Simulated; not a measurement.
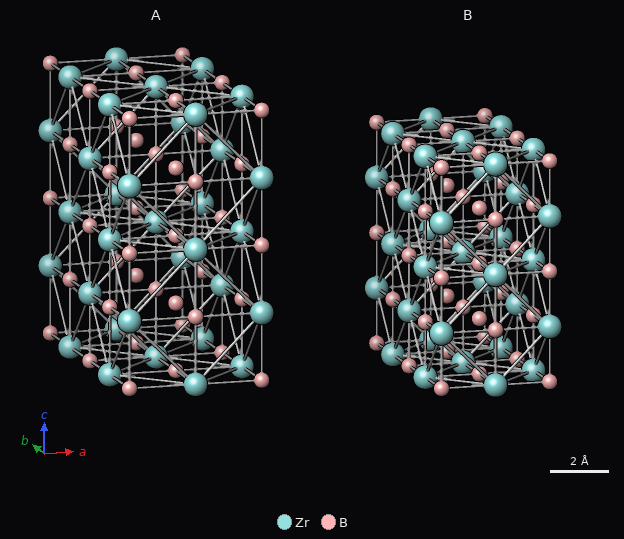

Two geometries of solid Zr$_{3}$B$_{5}$ (a generated structure, set up in Pm-3m) (coarse preliminary run), drawn at one scale. One is the start of a relaxation, the other its converged end. A ball-and-stick model of the cell of the calculation, repeated 1 × 2 × 2 with one cell outlined, seen slightly off an axis.

Theory: DFT PBE, scalar-relativistic, plane waves, PAW. Settings: plane-wave cutoff 420 eV; k-point mesh 4 × 4 × 4; occupations gaussian; smearing width 0.1 eV; no spin polarisation; cell and atoms relaxed; force threshold 0.04 eV/Å; at most 70 steps.

**Which of the two is the end point?**

Structure A is the relaxed one. The energy falls by 2628 meV per atom in 6 accepted moves (8 points after the start). All forces vanish by symmetry, so only the cell relaxes. Pressure: 209.41 GPa at the start and 0.30 GPa at the end. At 2 points the geometry stayed and the basis and grid were re-selected for the new cell (energy shift of 50.9 meV per atom at most each time). No atom moves by more than 0.005 Å relative to the cell. The volume changes by +82.6 %, with a = b = c 3.928 → 4.801 Å (+22.2 %). Among the contacts that change: Zr–Zr 2.778 → 3.395 Å, B–Zr 1.964 → 2.401 Å, B–B 1.964 → 2.401 Å. The space group stays Pm-3m (No. 221).

Limits of the set-up: the k-point mesh may be coarse for a cell with partly filled bands.

Cost: the PBE cell relaxation behind this (8 atoms in its input) took 19 s (wall time) on one thread of Arm Neoverse V1, with a peak memory of 0.37 GiB. The command was `dft run input.yaml --threads 1 --pin off --max-ram 2048MiB --backend cpu --events-out ev --progress --plain --runs-dir out`. The host was shared, and the program was a development build.
